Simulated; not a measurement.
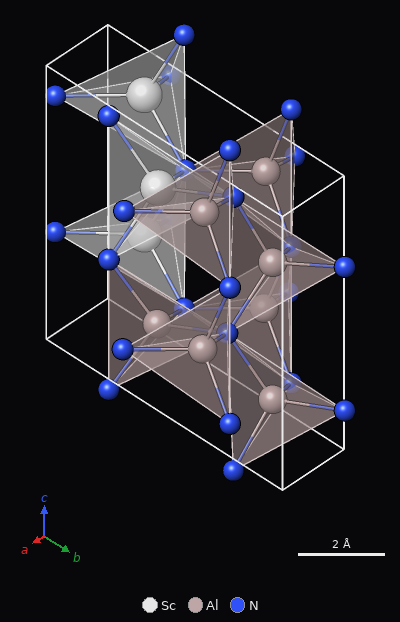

*The structure as given in the input (polyhedral view of the cell of the calculation, seen slightly off an axis; polyhedra are completed across the faces of the cell).*

## Single-point calculation of Sc₃Al₅N₈

Sc₃Al₅N₈ (Cm, 16 atoms in the cell), computed with DFT PBEsol, scalar-relativistic, plane waves, PAW, no spin polarisation.

The structure was built on a prototype by a generator; it need not be a known phase.

The input
```yaml
crystal:
  lattice:
    - [-0.0087104785, -0.0050289971, -4.9509742408]
    - [3.3572062804, 5.7096399968, 0.0108417276]
    - [3.2660901435, -5.6570340706, 0.0]
  atoms:
    - { symbol: Sc, position: [0.0174554502, 0.1593027449, 0.3249444696] }
    - { symbol: Sc, position: [0.0174554502, 0.1593027449, 0.8343582753] }
    - { symbol: Al, position: [0.0079753232, 0.6637434667, 0.3318717333] }
    - { symbol: Al, position: [0.006119404, 0.6713251114, 0.8356625557] }
    - { symbol: Sc, position: [0.5163509286, 0.3470312188, 0.6735156094] }
    - { symbol: Al, position: [0.503717218, 0.3393924524, 0.1696962262] }
    - { symbol: Al, position: [0.5059633889, 0.829673175, 0.665112754] }
    - { symbol: Al, position: [0.5059633889, 0.829673175, 0.164560421] }
    - { symbol: "N", position: [0.5878206518, 0.1566442674, 0.3159732207] }
    - { symbol: "N", position: [0.5878206518, 0.1566442674, 0.8406710467] }
    - { symbol: "N", position: [0.6203835353, 0.6669043962, 0.3334521981] }
    - { symbol: "N", position: [0.6249390508, 0.6942883823, 0.8471441911] }
    - { symbol: "N", position: [0.0880562331, 0.3525445197, 0.6762722598] }
    - { symbol: "N", position: [0.1229926509, 0.3554346405, 0.1777173202] }
    - { symbol: "N", position: [0.123493337, 0.809047719, 0.6534047115] }
    - { symbol: "N", position: [0.123493337, 0.809047719, 0.1556430075] }
basis:
  ecutwfc: 420
kpoints:
  mp_grid: { grid: [6, 4, 4] }
  band_path: { path: [[0.0, 0.0, 0.0], [0.0, 0.307292, 0.380208]], npoints: 1 }
hamiltonian:
  xc: pbesol
scf:
  occupations: { method: gaussian, width: 0.02 }
  n_extra_bands: 11
output:
  forces: true
  stress: true
  eigenvalues: true
  write_density: true
  write_potential: true
  elf: true
  volumetric_format: npy
```

Hardware: 4 threads of AMD EPYC (Zen 3), 24 GiB of memory available, shared host.

Launch command:
```bash
dft run input.yaml --threads 4 --pin off --max-ram 10240MiB --backend cpu --events-out ev --progress --plain --runs-dir out
```

What the program printed
```
scf.n_extra_bands = 11 over 44 filled bands (N_el = 88.0): the run solves 55 bands
Engine: dft, x86_64-unknown-linux-gnu
Pseudopotentials: kind: paw
Pseudopotential: Sc, paw, valence charge 11, recommended cutoff 420 eV (normal), Sc.paw
Pseudopotential: Al, paw, valence charge 3, recommended cutoff 420 eV (normal), Al.paw
Pseudopotential: N, paw, valence charge 5, recommended cutoff 420 eV (normal), N.paw
Functional definition: PBEsol
  exchange = pbesol_x
  correlation = pbesol_c
Crystal: 16 atoms, lattice volume = 186.354 Å³
Basis set: ecut = 420 eV, 3621 PW (Γ), exchange–correlation on 72×90×90 points (8 copies of the dense FFT grid, shifted against one another)
Bands: 55, of which v1, the nominal top of the filled ones, is band 44 counted from 1 (43 counted from 0)
Symmetry: 2 space group operations
Space group: Cm (ITA 8), of the structure as read, at distance tolerance 5.7e-5 Å
k-points: 34 of 96 (time reversal used)
Non-local potential: Sc, projectors of the file, l = 0: 3, l = 1: 2, l = 2: 3, l = 3: 1
Non-local potential: Al, projectors of the file, l = 0: 2, l = 1: 2, l = 2: 1
Non-local potential: N, projectors of the file, l = 0: 2, l = 1: 2, l = 2: 1
PAW form: soft (Blöchl's): semilocal exchange-correlation on the pseudo side does not see the compensation charge
PAW frozen core: Sc, regenerated for the run's functional, and the local potential with it (the file was generated under x = pbe(κ = 0.804, μ = 0.2195149727645171), c = pbe(β = 0.06672455060314922))
PAW frozen core: Al, regenerated for the run's functional, and the local potential with it (the file was generated under x = pbe(κ = 0.804, μ = 0.2195149727645171), c = pbe(β = 0.06672455060314922))
PAW frozen core: N, regenerated for the run's functional, and the local potential with it (the file was generated under x = pbe(κ = 0.804, μ = 0.2195149727645171), c = pbe(β = 0.06672455060314922))
PAW one-centre angular grid: Sc, 590 points (default); XC on 64 Gauss nodes
PAW one-centre angular grid: Al, 110 points (default); XC on 64 Gauss nodes
PAW one-centre angular grid: N, 110 points (default); XC on 64 Gauss nodes
Initial density: superposition of atomic densities (neutral atoms: chi_scale 0, normalization atom), corrected by the library's trained network
Initial wavefunctions: pseudopotential atomic-orbital guess
Functional: x = pbesol(κ = 0.804, μ = 0.12345679012345678), c = pbesol(β = 0.046)
SCF iter   1: F=—  HF=-12008.967340 eV  |F-HF|=—  |Δ(HF+E_count)|=         —  Δρ=9.51e-3  dr2=1.77e-1  ethr=1.77e-3  ⟨swp⟩=6.7  Hψ=8345  notcnv=0  defer=1
preconditioner: auto → Resta (q_TF=auto, 2.408 Å⁻¹)  ε∞=6.3  [insulator: Δε(μ)=3.067 eV  Ē_g=9.456 eV  σ=0.020 eV  W_gap=1.00  n_scr=44 (ndim 8)  ℏωp=21.8 eV  f_vac=0.000  D(μ)=0.00/eV (n_scr^D=0)  ε∞_Penn≈6.3]
SCF iter   2: F=—  HF=-12008.918897 eV  |F-HF|=—  |Δ(HF+E_count)|=   4.84e-2  Δρ=2.33e-3  dr2=1.44e-2  ethr=2.01e-4  ⟨swp⟩=2.0  Hψ=3183  notcnv=0  defer=203
SCF iter   3: F=—  HF=-12008.915670 eV  |F-HF|=—  |Δ(HF+E_count)|=   3.23e-3  Δρ=1.07e-3  dr2=2.92e-3  ethr=1.63e-5  ⟨swp⟩=2.2  Hψ=2647  notcnv=0  defer=203
SCF iter   4: F=—  HF=-12008.915122 eV  |F-HF|=—  |Δ(HF+E_count)|=   5.48e-4  Δρ=4.06e-4  dr2=3.06e-4  ethr=3.32e-6  ⟨swp⟩=2.2  Hψ=2490  notcnv=0  defer=203
SCF iter   5: F=—  HF=-12008.915107 eV  |F-HF|=—  |Δ(HF+E_count)|=   1.54e-5  Δρ=1.63e-4  dr2=5.60e-5  ethr=3.48e-7  ⟨swp⟩=2.0  Hψ=2662  notcnv=0  defer=203
SCF iter   6: F=—  HF=-12008.914845 eV  |F-HF|=—  |Δ(HF+E_count)|=   2.62e-4  Δρ=4.28e-5  dr2=3.41e-6  ethr=6.36e-8  ⟨swp⟩=2.0  Hψ=2599  notcnv=0  defer=203
SCF iter   7: F=—  HF=-12008.914846 eV  |F-HF|=—  |Δ(HF+E_count)|=   1.36e-6  Δρ=1.96e-5  dr2=7.98e-7  ethr=3.87e-9  ⟨swp⟩=2.0  Hψ=2614  notcnv=0  defer=203
SCF iter   8: F=-12008.914846 eV  HF=-12008.914846 eV  |F-HF|=2.40e-8  |Δ(HF+E_count)|=   1.15e-7  Δρ=5.54e-6  dr2=6.52e-8  ethr=1.14e-10  ⟨swp⟩=11.2  Hψ=12230  notcnv=0
SCF 1 converged in 8 iterations: F = -12008.914846 eV  dr2 = 6.52e-8
  greatest PAW one-centre occupation: 0.998 electrons in one spin orbital (limit 2), on the Sc atom at site 1 (counted from 0), in its partial waves of l = 0
```

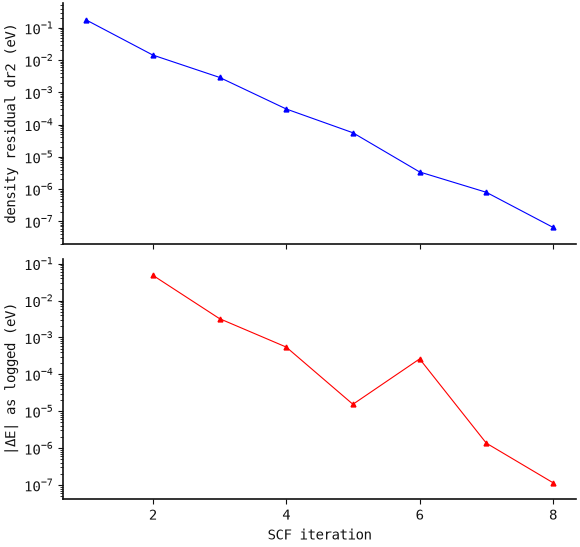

*Convergence of the self-consistent field: density residual dr2 and size of the energy change against the SCF iteration.*

The residual falls at every step.

```
NSCF: frozen V_eff on 2 k-points
SCF converged after 8 iterations
Free energy (F): -12008.914846 eV
Harris-Foulkes:  -12008.914846 eV  (|F-HF|=2.40e-8)
Internal energy: -12008.914846 eV  (E = F + TS)
E sigma→0 (E₀):  -12008.914846 eV
Fermi energy:    9.405409 eV
--- Per-component energies (eV) ---
  E_band       = -351.279426
  E_kinetic    = 1976.241031
  E_local      = -4647.923495  (includes V_loc(G=0)·N_el)
  E_nonlocal   = 659.840217
  E_hartree    = 1668.314323
  E_xc         = -997.136944
  E_vxc        = -1157.959311  (∫ρ·V_xc dr)
  E_paw        = -6049.546257  (= ΣΔE_a)
  E_vpaw       = -518.105729  (= ΣTr[D̂ρ^β])
  E_aug_tail   = 0.000779  (compensation charges beyond the density's cutoff)
  E_ewald      = -4619.412060
  E_core_change = 0.707561  (= ΣΔE_core)
  E_smearing   = -0.000000  (= −TS)
  E_closure    = -0.000000  (closes the sum)
  Σ components = -12008.914846   (vs F -12008.914846, Δ=0.00e0)
--- Forces (eV/Å), atoms counted from 1 ---
  atom   1  Sc     0.00023720     0.00137664    -0.00162045
  atom   2  Sc     0.00131080    -0.00048290    -0.00162045
  atom   3  Al    -0.00157358    -0.00090851    -0.00117955
  atom   4  Al    -0.00221828    -0.00128073     0.00035249
  atom   5  Sc     0.00013891     0.00008020    -0.00073851
  atom   6  Al    -0.00255471    -0.00147496     0.00168185
  atom   7  Al     0.00188304    -0.00043770     0.00199464
  atom   8  Al     0.00056246     0.00184960     0.00199464
  atom   9  N      0.00054310     0.00050921    -0.00023814
  atom  10  N      0.00071254     0.00021573    -0.00023814
  atom  11  N     -0.00106078    -0.00061244     0.00026734
  atom  12  N     -0.00069608    -0.00040188     0.00068890
  atom  13  N      0.00157148     0.00090730     0.00001992
  atom  14  N      0.00007168     0.00004139    -0.00082658
  atom  15  N      0.00123589    -0.00080471    -0.00019913
  atom  16  N     -0.00007896     0.00147267    -0.00019913
  max |Σ_I F_I| component: 1.40e-4 eV/Å
--- Stress (GPa, compression-positive) ---
       -0.036501       0.004391      -0.000331
        0.004391      -0.041571      -0.000191
       -0.000332      -0.000192       0.000122
  P = ⅓ Tr σ = -0.0260 GPa (-0.260 kbar)
--- Band table (eV; the first three rows and the last of 34) ---
  k-point 0: bands = ["-38.9322", "-38.8408", "-38.8205", "-17.9756", "-17.9038", "-17.8406", "-17.7878", "-17.7237", "-17.6829", "-17.6537", "-17.6054", "-17.5864", "-6.3725", "-4.8790", "-4.6511", "-4.6382", "-4.3882", "-4.0669", "-3.9842", "-3.9179", "2.8717", "2.9933", "3.2287", "3.5933", "4.3390", "4.6379", "5.0206", "5.1195", "5.3591", "5.6747", "5.8433", "6.0541", "6.2104", "6.3523", "6.6583", "6.7938", "6.9260", "6.9796", "7.0743", "7.1812", "7.2831", "7.4864", "7.7593", "7.8354", "11.2683", "11.4653", "11.5116", "11.7990", "11.8227", "12.1155", "12.3451", "13.1056", "13.1107", "13.2962", "13.4802"]
  k-point 1: bands = ["-38.9317", "-38.8393", "-38.8226", "-17.9379", "-17.8952", "-17.8409", "-17.7888", "-17.7205", "-17.6939", "-17.6617", "-17.6275", "-17.5975", "-6.2079", "-5.2091", "-4.7069", "-4.4997", "-4.3269", "-4.1087", "-3.9812", "-3.9101", "3.0457", "3.1882", "3.4559", "3.9337", "4.2363", "4.4925", "4.9778", "5.0410", "5.2504", "5.3545", "5.8714", "5.9386", "6.1470", "6.4210", "6.5330", "6.6167", "6.8329", "6.9739", "7.0458", "7.1740", "7.2645", "7.5086", "7.6431", "7.7851", "11.2294", "11.5232", "11.6654", "11.8227", "12.0817", "12.3574", "12.5849", "13.0377", "13.2230", "13.2715", "13.4706"]
  k-point 2: bands = ["-38.9311", "-38.8371", "-38.8254", "-17.9086", "-17.8599", "-17.8329", "-17.7949", "-17.7336", "-17.7046", "-17.6774", "-17.6645", "-17.5913", "-5.8478", "-5.6706", "-4.7179", "-4.4817", "-4.2164", "-4.1588", "-3.9787", "-3.9316", "3.3996", "3.5575", "3.6390", "4.0743", "4.2029", "4.4872", "4.7392", "4.9043", "5.0114", "5.0964", "5.7577", "5.8406", "6.0943", "6.2726", "6.5062", "6.5915", "6.7154", "6.9079", "7.0106", "7.3602", "7.3782", "7.5067", "7.5843", "7.6733", "11.0847", "11.4749", "11.6450", "11.9520", "12.3015", "12.7101", "12.8627", "13.0764", "13.1010", "13.4639", "13.5019"]
  k-point 33: bands = ["-38.9248", "-38.8482", "-38.8204", "-18.0438", "-17.9051", "-17.8645", "-17.8006", "-17.6698", "-17.6651", "-17.6369", "-17.6018", "-17.5972", "-5.3208", "-5.1666", "-4.8856", "-4.5536", "-4.4942", "-4.3462", "-4.0600", "-3.9593", "2.7162", "2.7851", "3.2600", "3.8469", "3.9627", "4.6220", "4.8704", "5.1913", "5.2298", "5.4078", "5.9282", "5.9919", "6.1838", "6.1871", "6.3629", "6.3699", "6.8461", "7.0631", "7.1185", "7.1566", "7.2323", "7.4039", "7.4702", "7.5411", "11.8221", "12.2837", "12.4769", "12.5011", "12.7486", "12.8896", "13.1709", "13.2055", "13.2316", "13.4636", "13.7968"]
```

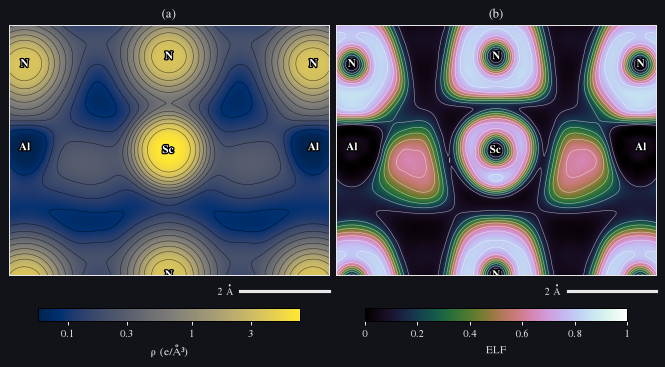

*(a) valence charge density (pseudo); (b) electron localisation function on the (100) plane of the conventional cell.*

The section cuts through Sc, Al and N sites. Al–N (1.89 Å): ρ is about 0.66 e/Å³ halfway; the ELF is about 0.85 at the midpoint. Al–N (1.89 Å): ρ at the midpoint is about 0.66 e/Å³; the ELF is about 0.85 at the midpoint. Sc–N (2.12 Å): the density is about 0.53 e/Å³ at the midpoint; the ELF is about 0.20 at the midpoint. Away from the nuclei the density in this plane falls to 0.07 e/Å³ at its lowest. The strong features right at Sc lie inside the PAW spheres (semicore, d or f shells) and say nothing about bonding. The plotted fields are those of the smooth pseudo-waves, so they aren't physical inside the PAW spheres.

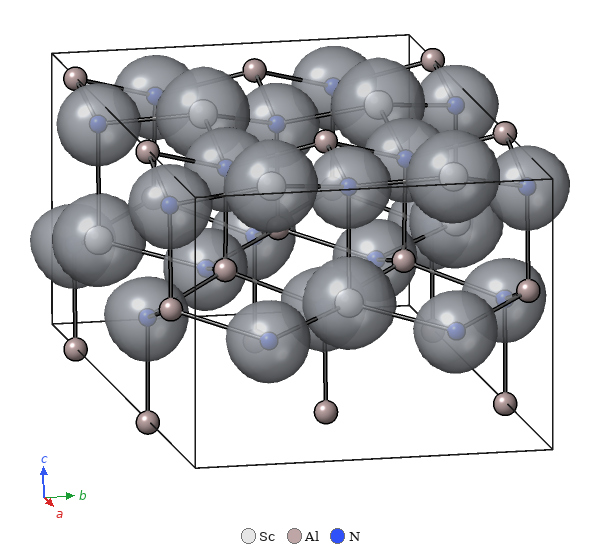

*Isosurface of the valence charge density (pseudo) at 1 e/Å³ (grey), seen slightly off an axis. Sticks mark near contacts. The outline is the cell set on symmetry axes.*

At this value the density breaks into separate islands; it holds about 55 % of the electrons treated as valence (semicore included). It is pinched off along the Al–N (1.87 Å), Sc–N (2.03 Å), Al–N (1.91 Å) and Al–N (1.97 Å) contacts. On the grid the lowest density along these lines, outside the cores, is 0.56 e/Å³ (Al–N, 1.87 Å), 0.67 e/Å³ (Sc–N, 2.03 Å), 0.54 e/Å³ (Al–N, 1.91 Å) and 0.5 e/Å³ (Al–N, 1.97 Å).

Key numbers

```json
{"quantity": "outcome", "value": "converged"}
{"quantity": "space group (tolerance 0.01 Å)", "value": "Cm (8)"}
{"quantity": "electrons treated", "value": "88"}
{"quantity": "free energy", "value": "−12008.9148 eV"}
{"quantity": "Fermi energy", "value": "9.405 eV"}
{"quantity": "gap on the k-point mesh", "value": "3.14 eV"}
{"quantity": "gap on the band path", "value": "3.10 eV"}
{"quantity": "pressure", "value": "−0.03 GPa"}
{"quantity": "largest force (length of the vector)", "value": "0.003 eV/Å"}
{"quantity": "wall time", "value": "11 s (CPU time 42 s)"}
{"quantity": "peak memory", "value": "0.73 GiB"}
```
